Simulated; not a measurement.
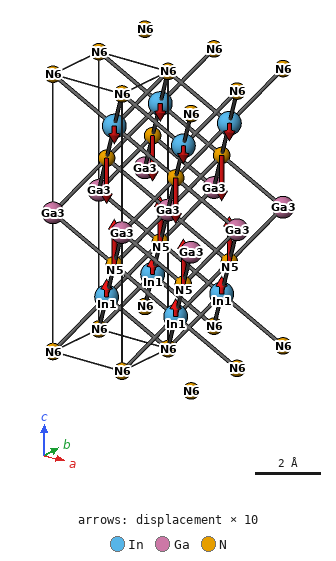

This is a relaxation of crystalline In₂GaN₃ (a generated structure, set up in P-3m1) (coarse preliminary run). The starting structure is drawn; red arrows show the displacements (the part carried along by the change of the cell is left out), magnified 10 times.

A ball-and-stick model of the cell of the calculation, repeated 2 × 2 × 1 with one cell outlined, seen slightly off an axis.

All numbers below come from DFT PBE, scalar-relativistic, plane waves, PAW. (plane-wave cutoff 420 eV; k-point mesh 6 × 6 × 2; occupations gaussian; smearing width 0.1 eV; no spin polarisation; cell and atoms relaxed; force threshold 0.04 eV/Å; at most 70 steps)

Q: What did the optimiser do to the structure, and how much energy did it gain?

A: The largest moves relative to the cell, 0.15 Å, are those of N atoms. Largest moves by element: N 0.15 Å, In 0.06 Å. Ga stays in place. The drawn cell changes as follows: a = b 3.617 → 3.229 Å (−10.7 %), c 8.861 → 7.935 Å (−10.5 %); the volume changes by −28.6 %. Near-neighbour distances that change, for instance: Ga–N 2.558 → 2.204 Å, In–N 2.558 → 2.320 Å. Bond angles that change, for instance: In–N–In 90.0° → 87.4°, N–In–N 90.0° → 87.4°, N–In–N 90.0° → 92.2°. The space group stays P-3m1 (No. 164). The energy falls by 3.102 eV per cell of the calculation in 5 accepted moves (6 points after the start). The largest force component goes from 0.3 to 0.0037 eV/Å. Pressure: −23.85 GPa at the start and −0.36 GPa at the end. The SCF was repeated once at an unchanged geometry on a basis and grid sized afresh for the cell, which shifted the energy by 21.1 meV per cell of the calculation at most.

Cost: the PBE cell relaxation behind this (6 atoms in its input) took 42 s on one thread of AMD EPYC 7571, with a peak memory of 0.45 GiB. Launch command: `dft run input.yaml --threads 1 --pin off --max-ram 2560MiB --backend cpu --events-out ev --progress --plain --runs-dir out`. The host was shared, and the program was a development build.
